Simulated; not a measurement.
W (Fddd, No. 70): the geometry relaxed with DFT, LDA (PW92), plane waves (420 eV) with PAW, scalar-relativistic; the starting structure was generated, so it need not be a known form of this composition.

```
W
1.0
     2.64943    0.00000    0.00000
     0.00000    5.31435    0.00000
     0.00000    0.00000    8.93158
W
8
Direct
  0.25000 0.25000 0.75000
  0.50000 0.00000 0.00000
  0.25000 0.75000 0.25000
  0.50000 0.50000 0.50000
  0.75000 0.25000 0.25000
  0.00000 0.00000 0.50000
  0.75000 0.75000 0.75000
  0.00000 0.50000 0.00000
```

Q: What will a HAADF-like image along [101] show? The image is simulated as a sum over atoms of Z^1.8, blurred by a 0.81 Å probe (no channelling).

A: The columns repeat on a centred rectangular net of 2.54 × 5.31 Å (plane group c2mm). All columns are alike (W). The shortest distance between visible columns is 1.33 Å in projection. Along the beam the structure repeats every 4.66 Å (by the cell; the image doesn't show it).

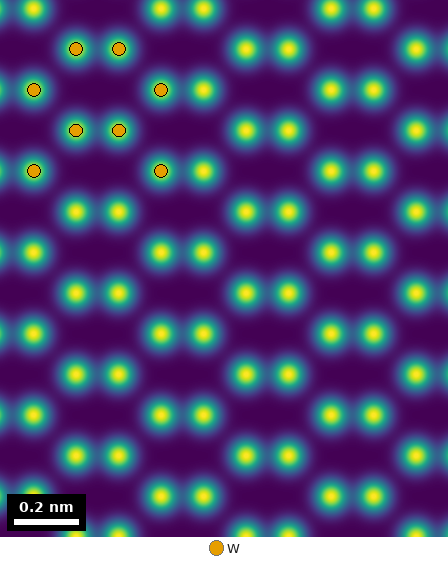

The simulated image, with the columns of the model marked in one corner.

The run behind this (2 atoms in its input) took 50 s of wall time on 2 threads (processor not recorded). The program was a development build.
